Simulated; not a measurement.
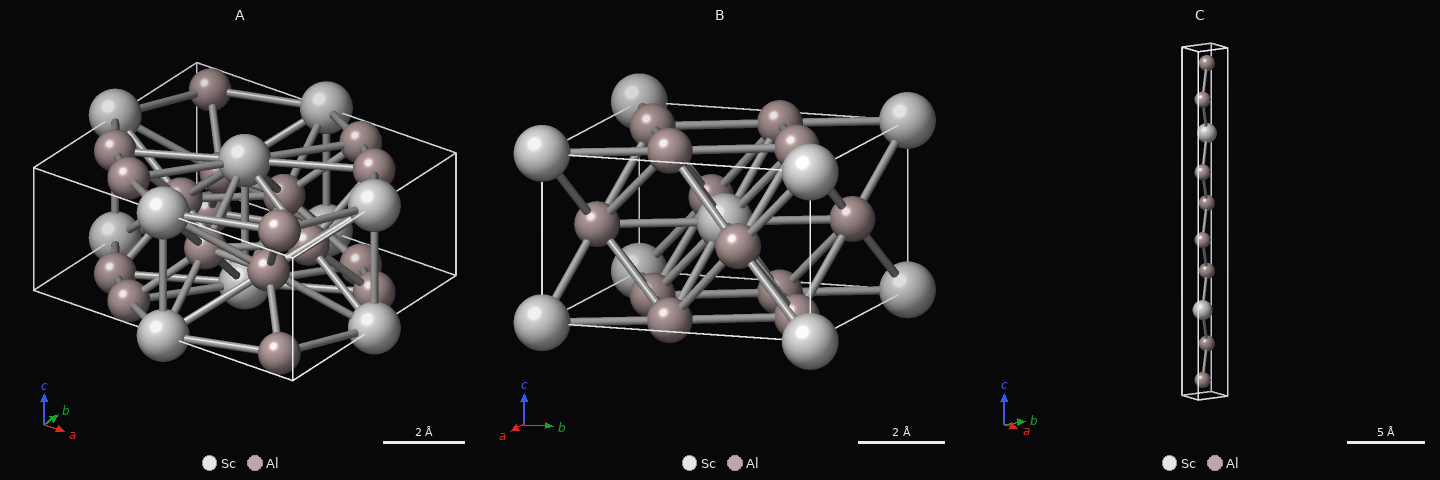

Three structures of ScAl4, each relaxed to rest (conventional cells in solid outline, small ones repeated, each panel with its own scale). Method: DFT PBE, scalar-relativistic, plane waves, PAW, without spin polarisation.

What are the structures shown?

A: 15 atoms a cell on a primitive hexagonal lattice, P6/mmm; B: 10 atoms a cell on a body-centred tetragonal lattice, I4/m; C: 10 atoms a cell on a primitive hexagonal lattice, P6_3/mmc.

Rank them by energy, lowest first.

B, then C (+153 meV/atom) and A (+202 meV/atom), energies at zero smearing.

Collect the results in a table.

| panel | structure | E − E(lowest) (meV/atom) | volume (Å³/atom) | gap (eV) |
| --- | --- | --- | --- | --- |
| B | I4/m | 0 | 17.7 | metal |
| C | P6_3/mmc | 153 | 18.2 | metal |
| A | P6/mmm | 202 | 20.8 | metal |

Some of these may be structure types tried for this composition rather than known phases, and the most stable form need not be among them. Gaps are taken on the k-mesh, the band path or extra points of each run.

Run times: 3 timed runs behind this (PBE cell relaxation; inputs of 5 to 15 atoms) took 55 s to 3.3 min of wall time each, on one thread of Arm Neoverse V2. The hosts were shared, so the times are rough. The program was a development build.
